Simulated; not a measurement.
# Band-structure calculation, with input and output: Ti2O

Ti2O (slab, 3 atoms in the cell), computed with DFT, PBE, all-electron LAPW, scalar-relativistic, no spin polarisation.

It belongs to a series of runs on one base structure; here: plane stretched by 1.03, LAPW. Figures and captions count atoms from 1; the log counts them from 0 in places.

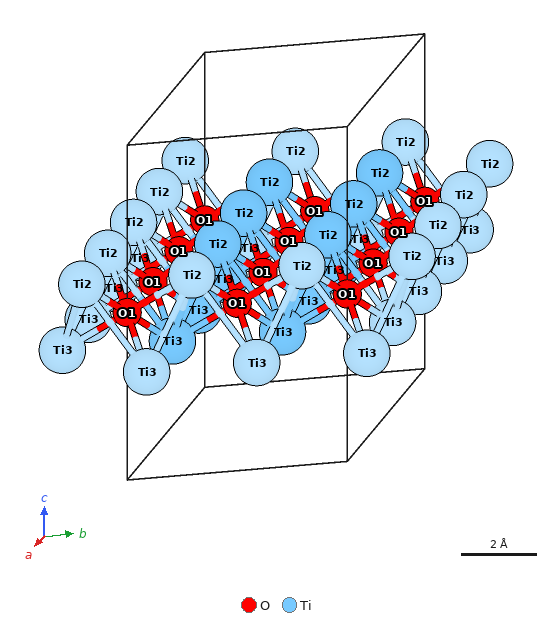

**Figure 1.** The input geometry (ball-and-stick view of the 3 × 2 repeat of the cell, with the vacuum cut short, seen slightly off an axis; neighbours outside the cell are drawn fainter; atoms are numbered from 1 in the order of the input). An atom can appear more than once, as a periodic image.

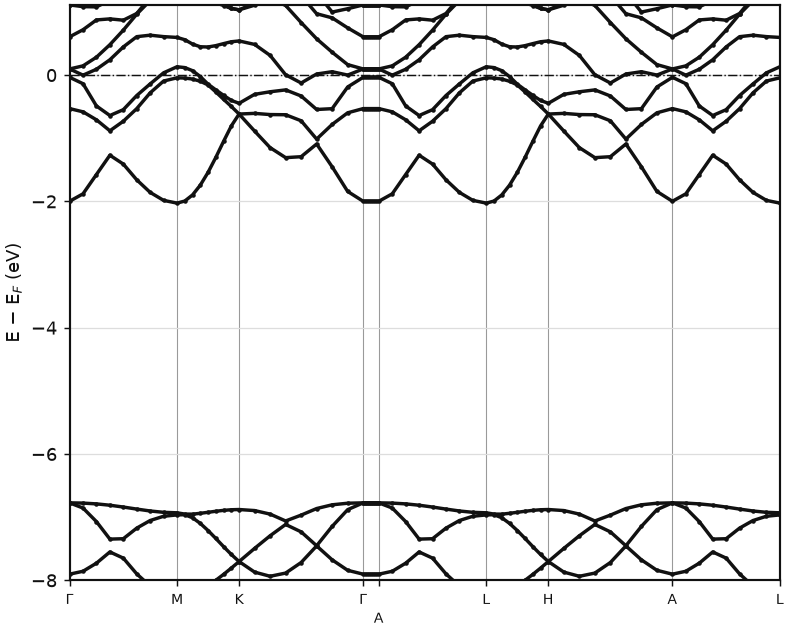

**Figure 2.** Band structure along Γ–M–K–Γ–A–L–H–A–L, with energies from the Fermi level. Bands cross the Fermi level: a metal at this level of theory.

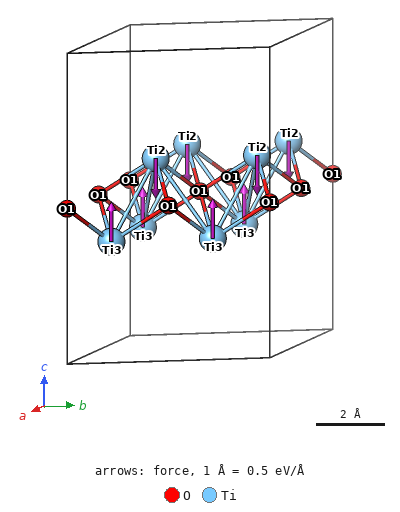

**Figure 3.** Forces on the atoms as pink arrows (ball-and-stick view of the 2 × 2 repeat of the cell, with the vacuum cut short, seen slightly off an axis; atoms are numbered from 1 in the order of the input). The largest act on Ti2, Ti3 (0.61 eV/Å). The geometry is not a stationary point of this energy.

The input and output of the run follow.

## Input file
```yaml
crystal:
  lattice:
    - [3.0824529443, 0.0, 0.0]
    - [-1.5412264721, 2.6694825557, 0.0]
    - [0.0, 0.0, 18.3257]
  atoms:
    - { symbol: O, position: [0.0, 0.0, 0.5] }
    - { symbol: Ti, position: [0.3333333333, 0.6666666667, 0.5634542307] }
    - { symbol: Ti, position: [0.6666666667, 0.3333333333, 0.4365457693] }
kpoints:
  mp_grid: { grid: [15, 15, 1] }
  band_path:
    path:
      - [0.0, 0.0, 0.0]
      - [0.5, 0.0, 0.0]
      - [0.3333333333, 0.3333333333, 0.0]
      - [0.0, 0.0, 0.0]
      - [0.0, 0.0, 0.5]
      - [0.5, 0.0, 0.5]
      - [0.3333333333, 0.3333333333, 0.5]
      - [0.0, 0.0, 0.5]
      - [0.5, 0.0, 0.5]
    npoints: 8
scf:
  occupations: { method: fermi_dirac, width: 0.03 }
hamiltonian:
  xc: pbe
  pseudopotentials: { kind: all_electron, lapw: { basis_error: 0.001 } }
output:
  forces: true
  stress: true
  eigenvalues: true
efield:
  axis: 3
  amplitude: 0
  dipole_correction: true
```

Launched with:
```bash
dft run input.yaml --threads 1 --pin off --max-ram 3584MiB --backend cpu --events-out ev --progress --plain --runs-dir out
```

## Log
```
LAPW: plane waves up to 9.472 Å⁻¹, error target 1.0e-3 eV per atom; small_component_spin mean_spin; O in spheres of 0.991 Å, 8 of its electrons in bands, Dirac shells []; Ti in spheres of 1.134 Å, 20 of its electrons in bands, Dirac shells [] (how accurate: hamiltonian.pseudopotentials.lapw.basis_error, Limitations)
Engine: dft, x86_64-unknown-linux-gnu
Pseudopotentials: kind: all_electron
Pseudopotential: O, LAPW, valence charge 8, lapw/all_electron/scalar/gaussian/O, Koelling and Harmon's equation, gaussian nucleus
Pseudopotential: Ti, LAPW, valence charge 20, lapw/all_electron/scalar/gaussian/Ti, Koelling and Harmon's equation, gaussian nucleus
Functional definition: PBE
  parameter kappa = 0.804
  parameter beta = 0.06672455060314922
  exchange = pbe_x(kappa = kappa, mu = beta*pi^2/3)
  correlation = pbe_c(beta = beta)
Crystal: 3 atoms, lattice volume = 150.794 Å³
Basis set: ecut = 341.8335287277453 eV, 2179 PW (Γ), exchange–correlation at level 2
Bands: 29, of which v1, the nominal top of the filled ones, is band 24 counted from 1 (23 counted from 0)
Symmetry: 6 space group operations
k-points: 27 of 225 (time reversal used)
Non-local potential: O, projectors of the file, none
Non-local potential: Ti, projectors of the file, none
Initial density: superposition of atomic densities (neutral atoms: chi_scale 0, normalization atom)
Initial wavefunctions: plane waves of lowest kinetic energy (no species holds an atomic orbital)
Functional: x = pbe(κ = 0.804, μ = 0.2195149727645171), c = pbe(β = 0.06672455060314922)
iter 1 solved again at ethr=1.42e-2 eV; its pass at ethr=1.00e-1 eV (dr2=6.84e0 eV) is discarded
SCF iter   1: F=—  HF=-48517.110749 eV  |F-HF|=—  |Δ(HF+E_count)|=         —  Δρ=3.94e-2  dr2=6.97e0  ethr=1.42e-2  p=0.000 e·Å  D=2.32e-14 V/Å  ΔV_dip=-0.00 eV  dr2_dipole=4.92e-12  V_vac-E_F(+/−)=6.86/6.86 eV  ⟨swp⟩=2.0  Hψ=5131  notcnv=0
efield: sawtooth ramp at fractional position 0.9500 (placed from the atoms, in the widest stretch of the axis that holds none; the zero of the levels goes with the place), width 0.1000; the density the first Hamiltonian is built on has a dipole p = -0.000 e·Å; the dipole correction subtracts the counter field D = -6.60e-14 V/Å, which shifts the + side's vacuum level by +0.00 eV against the − side's; the planar-averaged density in the ramp window peaks in size at 4.7e-6 e/Å³
preconditioner: auto → LDOS  [metal: Δε(μ)=0.015 eV  Ē_g=6.605 eV  σ=0.030 eV  W_gap=0.13  n_scr=12 (ndim 8)  ℏωp=10.5 eV  f_vac=0.643  D(μ)=5.12/eV (n_scr^D=44)  β→1.0]
iter 2 solved again at ethr=3.44e-4 eV; its pass at ethr=1.42e-2 eV (dr2=1.65e-1 eV) is discarded
SCF iter   2: F=—  HF=-48514.852654 eV  |F-HF|=—  |Δ(HF+E_count)|=    2.26e0  Δρ=1.66e-2  dr2=1.66e-1  ethr=3.44e-4  p=0.000 e·Å  D=1.27e-6 V/Å  ΔV_dip=-0.00 eV  dr2_dipole=4.07e-13  V_vac-E_F(+/−)=4.98/4.98 eV  ⟨swp⟩=2.9  Hψ=4217  notcnv=0
SCF iter   3: F=—  HF=-48515.155337 eV  |F-HF|=—  |Δ(HF+E_count)|=         —  Δρ=6.05e-3  dr2=1.06e-1  ethr=3.44e-4  p=0.000 e·Å  D=2.32e-7 V/Å  ΔV_dip=-0.00 eV  dr2_dipole=2.25e-13  V_vac-E_F(+/−)=5.07/5.07 eV  ⟨swp⟩=3.0  Hψ=2846  notcnv=0
the basis was enlarged: its passes take 100.3 KiB over the memory plan, 1 of 1 planned eigensolver slots
SCF iter   4: F=—  HF=-48515.160340 eV  |F-HF|=—  |Δ(HF+E_count)|=   5.00e-3  Δρ=1.38e-3  dr2=9.68e-3  ethr=2.21e-4  p=0.000 e·Å  D=2.12e-8 V/Å  ΔV_dip=-0.00 eV  dr2_dipole=6.21e-12  V_vac-E_F(+/−)=4.83/4.83 eV  ⟨swp⟩=3.0  Hψ=2648  notcnv=0
SCF iter   5: F=—  HF=-48515.158203 eV  |F-HF|=—  |Δ(HF+E_count)|=   2.14e-3  Δρ=3.85e-4  dr2=6.09e-4  ethr=2.02e-5  p=-0.000 e·Å  D=-2.37e-8 V/Å  ΔV_dip=0.00 eV  dr2_dipole=3.88e-13  V_vac-E_F(+/−)=4.73/4.73 eV  ⟨swp⟩=3.0  Hψ=2661  notcnv=0
SCF iter   6: F=—  HF=-48515.158216 eV  |F-HF|=—  |Δ(HF+E_count)|=   1.23e-5  Δρ=1.34e-4  dr2=9.30e-5  ethr=1.27e-6  p=-0.000 e·Å  D=-3.95e-8 V/Å  ΔV_dip=0.00 eV  dr2_dipole=7.68e-17  V_vac-E_F(+/−)=4.70/4.70 eV  ⟨swp⟩=2.9  Hψ=2502  notcnv=0
SCF iter   7: F=—  HF=-48515.158179 eV  |F-HF|=—  |Δ(HF+E_count)|=   3.64e-5  Δρ=4.24e-5  dr2=4.53e-6  ethr=1.94e-7  p=-0.000 e·Å  D=-1.82e-8 V/Å  ΔV_dip=0.00 eV  dr2_dipole=2.00e-15  V_vac-E_F(+/−)=4.69/4.69 eV  ⟨swp⟩=3.0  Hψ=2542  notcnv=0
SCF iter   8: F=—  HF=-48515.158182 eV  |F-HF|=—  |Δ(HF+E_count)|=   3.06e-6  Δρ=1.50e-5  dr2=9.49e-7  ethr=9.44e-9  p=-0.000 e·Å  D=-9.91e-9 V/Å  ΔV_dip=0.00 eV  dr2_dipole=2.96e-16  V_vac-E_F(+/−)=4.68/4.68 eV  ⟨swp⟩=3.0  Hψ=2623  notcnv=0
SCF iter   9: F=-48515.158183 eV  HF=-48515.158182 eV  |F-HF|=5.81e-8  |Δ(HF+E_count)|=   2.05e-7  Δρ=4.59e-6  dr2=3.44e-8  ethr=1.98e-9  p=-0.000 e·Å  D=-1.08e-9 V/Å  ΔV_dip=0.00 eV  dr2_dipole=1.39e-16  V_vac-E_F(+/−)=4.68/4.68 eV  ⟨swp⟩=3.0  Hψ=2541  notcnv=0
SCF 1 converged in 9 iterations: F = -48515.158183 eV  dr2 = 3.44e-8
NSCF: frozen V_eff on 65 k-points
efield: sawtooth ramp at fractional position 0.9500 (kept from the solve that this one continues, or follows in the run), width 0.1000; the density the first Hamiltonian is built on has a dipole p = -0.000 e·Å; the dipole correction subtracts the counter field D = -1.08e-9 V/Å, which shifts the + side's vacuum level by +0.00 eV against the − side's; the planar-averaged density in the ramp window peaks in size at 7.4e-7 e/Å³
SCF converged after 9 iterations
Free energy (F): -48515.158183 eV
Harris-Foulkes:  -48515.158182 eV  (|F-HF|=5.81e-8)
Internal energy: -48515.144916 eV  (E = F + TS)
E sigma→0 (E₀):  -48515.151549 eV
Entropy (-TS):   -0.013267 eV (-4.422 meV/atom)
Fermi energy:    0.469908 eV
Dipole field:    D = -0.000000 V/Å  (p = -0.000000 e·Å, saw-weighted, corrected)
Work function:   Φ+ = 4.6795 eV   Φ− = 4.6795 eV
Levels:          The Fermi level and band energies are counted from a zero that moves with the ramp; work functions are not
--- Per-component energies (eV) ---
  E_band       = -9114.887629
  E_kinetic    = 48953.349822
  E_xc         = -2527.396905
  E_efield     = 0.000000  (sawtooth field / dipole correction)
  E_electrostatic = -94941.097833  (all electrons and nuclei)
  E_smearing   = -0.013267  (= −TS)
  E_closure    = 0.000000  (closes the sum)
  E_atoms      = -48494.145604  (free atoms, spherical and without spin; not in F)
  Σ components = -48515.158183   (vs F -48515.158183, Δ=0.00e0)
  Basis errors (estimates in eV, not in F): energy 5.1e-4 per atom: plane waves 4.3e-4 (2.6e-4 summed), levels above the bands 2.6e-24, relativity 2.6e-8, radial functions 8.0e-5, core shells 8.2e-12; eigenvalues (radial functions only) 1.6e-6; not estimated: angular momenta, meshes, grids; target (lapw.basis_error) 1.0e-3; muffin-tin radii O 0.991 Å, Ti 1.134 Å
--- Forces (eV/Å), atoms counted from 1 ---
  atom   1  O      0.00000000    -0.00000000    -0.00000002
  atom   2  Ti     0.00000000     0.00000000    -0.61031217
  atom   3  Ti    -0.00000000     0.00000000     0.61031216
  max |Σ_I F_I| component: 2.51e-8 eV/Å
--- Stress (GPa, compression-positive) ---
       -2.951113       0.000000       0.000000
        0.000000      -2.951113      -0.000000
        0.000000      -0.000000      -1.507933
  P = ⅓ Tr σ = -2.4701 GPa (-24.701 kbar)
--- Band table (eV; the first three rows and the last of 27) ---
  k-point 0: bands = ["-531.2225", "-531.2225", "-508.5364", "-438.5254", "-438.5254", "-438.5002", "-438.5002", "-438.5002", "-438.5002", "-57.0110", "-56.9451", "-33.6047", "-33.1978", "-33.0645", "-33.0645", "-33.0211", "-33.0211", "-20.7973", "-7.4327", "-6.3032", "-6.3032", "-1.5281", "-0.0604", "0.4349", "0.5670", "0.5670", "1.0756", "1.5809", "1.5809"]
  k-point 1: bands = ["-531.2225", "-531.2225", "-508.5364", "-438.5254", "-438.5254", "-438.5002", "-438.5002", "-438.5002", "-438.5002", "-57.0085", "-56.9438", "-33.5998", "-33.2012", "-33.0776", "-33.0701", "-33.0343", "-33.0221", "-20.7829", "-7.3803", "-6.3964", "-6.3077", "-1.3944", "-0.1182", "0.3093", "0.4733", "0.6227", "1.1992", "1.5512", "1.7118"]
  k-point 2: bands = ["-531.2225", "-531.2225", "-508.5364", "-438.5254", "-438.5254", "-438.5002", "-438.5002", "-438.5002", "-438.5002", "-57.0013", "-56.9405", "-33.5860", "-33.2147", "-33.1120", "-33.0848", "-33.0698", "-33.0260", "-20.7430", "-7.2365", "-6.6357", "-6.3220", "-1.0559", "-0.2618", "-0.0557", "0.5791", "0.7770", "1.3565", "1.5567", "1.6652"]
  k-point 26: bands = ["-531.2225", "-531.2225", "-508.5364", "-438.5254", "-438.5254", "-438.5002", "-438.5002", "-438.5002", "-438.5002", "-56.9290", "-56.9290", "-33.4158", "-33.4010", "-33.4010", "-33.2118", "-33.1707", "-33.1707", "-20.4653", "-7.2329", "-7.2329", "-6.4090", "-0.1467", "-0.1467", "0.0233", "1.0106", "1.5032", "1.5032", "2.5085", "2.5085"]
```

## Summary

- outcome: converged
- electrons in bands (core shells apart): 48
- free energy: −48515.1582 eV
- Fermi energy: 0.470 eV
- electronic character: metal
- largest force (length of the vector): 0.610 eV/Å
- hardware: 1 thread of Intel Xeon (Granite Rapids), 192 GiB of memory available, shared host
- wall time: 61 s
- peak memory: 1.1 GiB
